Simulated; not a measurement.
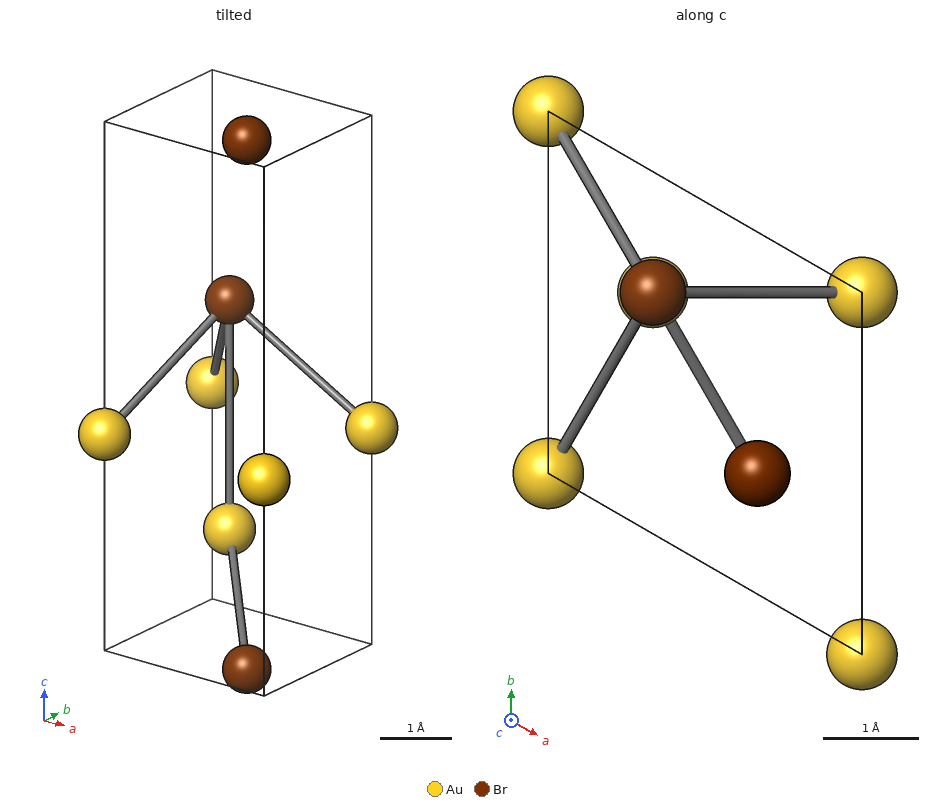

The figure gives a ball-and-stick picture of the atoms, viewed slightly off an axis and along the c axis. The parallelepiped is the conventional unit cell. Cell: a = 3.81 Å, b = 3.81 Å, c = 7.67 Å, α = 90.00°, β = 90.00°, γ = 120.00°.

Starting structure: a structure type filled with these elements by a generator (whether the compound takes this form wasn't checked). Earlier steps of the study, as a rule a relaxation of our own, may have changed the cell and positions, so they can lie some per cent off the listed ones. An electronic-structure calculation with the program was run on it.

Q: Give a description of the structure.

A: The solid is AuBr. The symmetry is that of P3m1 (No. 156), on a primitive hexagonal lattice. Cell content 2 Au, 2 Br; Z = 2.

Setup: DFT PBE+D3(BJ), scalar-relativistic, plane waves, PAW; wavefunction cutoff 420 eV, a 12×12×6 grid in reciprocal space, Gaussian smearing of 0.1 eV, no spin polarisation.

Q: Classify it as metallic or gapped, with the value.

A: No gap: in this calculation bands cross the Fermi level.

Q: How charged are the atoms, by the Bader scheme?

A: Au +0.19 to +0.24 e; Br -0.21 e.

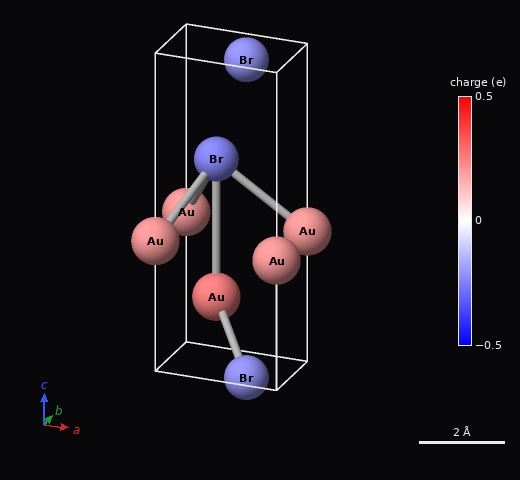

The atoms coloured by those charges. The run's cell of 4 atoms is drawn.

Q: Does the calculation find this structure at rest?

A: Yes. The largest force is 0.01 eV/Å. The pressure is 0.0 GPa, close to zero.

The PBE+D3(BJ) single point behind this (4 atoms in its input) took 4 min of wall time on one thread of Intel Xeon at 2.5 GHz (Skylake/Cascade Lake), with a peak memory of 0.68 GiB. The command was `dft run input.yaml --threads 1 --pin off --max-ram 2560MiB --backend cpu --events-out ev --progress --plain --runs-dir out`. The host was shared, and the program was a development build.
